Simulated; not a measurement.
System: HfSi, space group F-43m (No. 216) (cell built by us, not taken from a database).

Input file:
```
crystal:
  lattice:
    - [0.0, 3.0352, 3.0352]
    - [3.0352, 0.0, 3.0352]
    - [3.0352, 3.0352, 0.0]
  atoms:
    - { symbol: Hf, position: [0.0, 0.0, 0.0] }
    - { symbol: Si, position: [0.25, 0.25, 0.25] }
basis:
  ecutwfc: 420
kpoints:
  mp_grid: { grid: [8, 8, 8] }
hamiltonian:
  xc: hse06
scf:
  occupations: { method: fixed }
output:
  forces: true
  stress: true
  eigenvalues: true
  polarization: {}
elastic:
  mode: relaxed_ion
  stencil: two_point
```

Launched with:
```bash
dft run input.yaml --threads 4 --pin off --max-ram 12288MiB --backend cpu --events-out ev --progress --plain --runs-dir out
```

Calculation: elastic stress-strain coefficients at zero temperature from small strains of the given cell, Voigt order xx yy zz yz xz xy, Cartesian axes of the cell vectors; plane waves with PAW datasets, Γ-centred k mesh. Level: HSE06, no spin polarisation.

| setting | value |
| --- | --- |
| wave cutoff | 420 eV |
| k mesh | 8×8×8 |
| occupations | fixed |
| ions | relaxed |
| strain amplitude | 0.002 |

Predict the stiffness matrix in Voigt order.

Its least eigenvalue is negative (−7.8 GPa), so the crystal is mechanically unstable: C11 is less than C12.

Stiffness matrix C (GPa), Voigt order:
```json
{"": "xx", "xx": "63.0", "yy": "70.8", "zz": "70.8", "yz": "0.0", "xz": "0.0", "xy": "0.0"}
{"": "yy", "xx": "70.8", "yy": "63.0", "zz": "70.8", "yz": "0.0", "xz": "0.0", "xy": "0.0"}
{"": "zz", "xx": "70.8", "yy": "70.8", "zz": "63.0", "yz": "0.0", "xz": "0.0", "xy": "0.0"}
{"": "yz", "xx": "0.0", "yy": "0.0", "zz": "0.0", "yz": "1.0", "xz": "0.0", "xy": "0.0"}
{"": "xz", "xx": "0.0", "yy": "0.0", "zz": "0.0", "yz": "0.0", "xz": "1.0", "xy": "0.0"}
{"": "xy", "xx": "0.0", "yy": "0.0", "zz": "0.0", "yz": "0.0", "xz": "0.0", "xy": "1.0"}
```

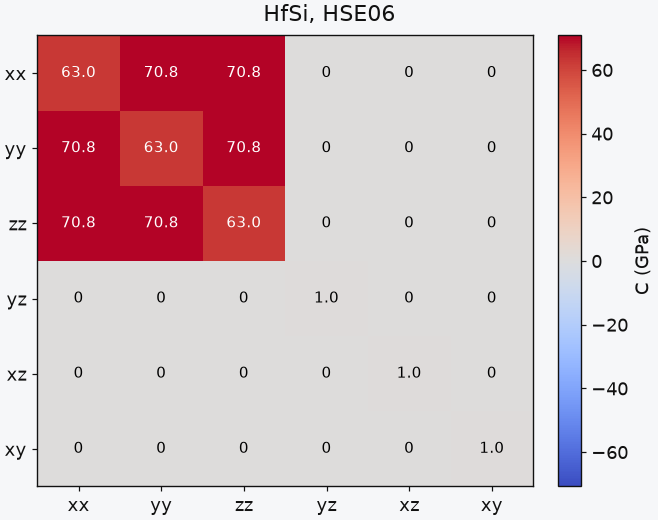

Limits of the calculation: a crossing between the sampled k points may be missed.

Time and hardware: the HSE06 elastic-constant run behind this (2 atoms in its input) took 39 min (wall time) on 4 threads of Intel Xeon 6975P-C (Granite Rapids), with a peak memory of 4.3 GiB. The host was shared, and the program was a development build.
